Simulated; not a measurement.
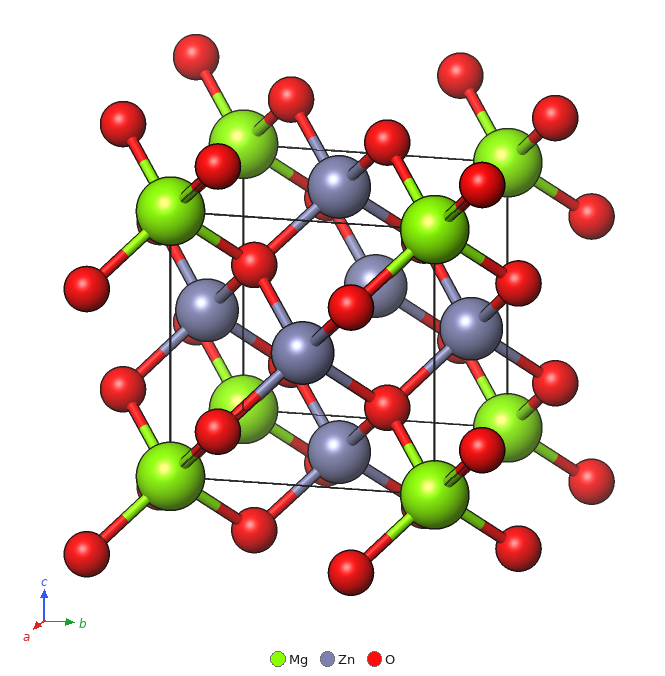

A ball-and-stick rendering, viewed slightly off an axis. The edges of the conventional unit cell are marked. The bonded neighbours beyond the faces are included.

MgZn3O4, space group P-43m (No. 215), a = 4.613 Å, b = 4.613 Å, c = 4.613 Å, α = 90.00°, β = 90.00°, γ = 90.00°. The structure was taken from a structure type filled with these elements by a generator (whether the compound takes this form wasn't checked). Earlier steps of the study, as a rule a relaxation of our own, may have changed the cell and positions, so they can lie some per cent off the listed ones. It went into a calculation with the program.

This one geometry was computed with an electronic-structure code (DFT, plane waves, PAW) at three levels of theory: r2SCAN, LDA and PBE.

Q: Which level gives the highest pressure at this volume, and what does that say about its equilibrium volume?

A: Highest: PBE (0.0 GPa), which points to the largest equilibrium volume. Lowest, with the smallest volume: LDA (-10.2 GPa). Levels within 0.5 GPa of each other can't be told apart.

Q: How does the band gap change with the level of theory?

A: LDA: a gap of 1.22 eV, direct; PBE: a gap of 1.29 eV, direct; r2SCAN: a gap of 1.75 eV, direct.

Q: Collect the results in a table.

A:
| level | cutoff (eV) | k-mesh of the run's cell | gap (eV) | pressure (GPa) |
| --- | --- | --- | --- | --- |
| r2SCAN | 500 | 6×6×6 | 1.75 | -5.2 |
| LDA | 420 | 6×6×6 | 1.22 | -10.2 |
| PBE | 420 | 6×6×6 | 1.29 | 0.0 |

Gaps are taken on the k-mesh or band path of each run.

Wall times with 8 atoms in the input: LDA single point, 3.9 min; PBE single point, 4 min; r2SCAN single point, 5.4 min. They ran on one thread of Intel Xeon at 2.5 GHz (Skylake/Cascade Lake). Launch command: `dft run input.yaml --threads 1 --pin off --max-ram 2560MiB --backend cpu --events-out ev --progress --plain --runs-dir out`. The times give a sense of scale, and aren't a controlled comparison. The hosts were shared, and the program was a development build.
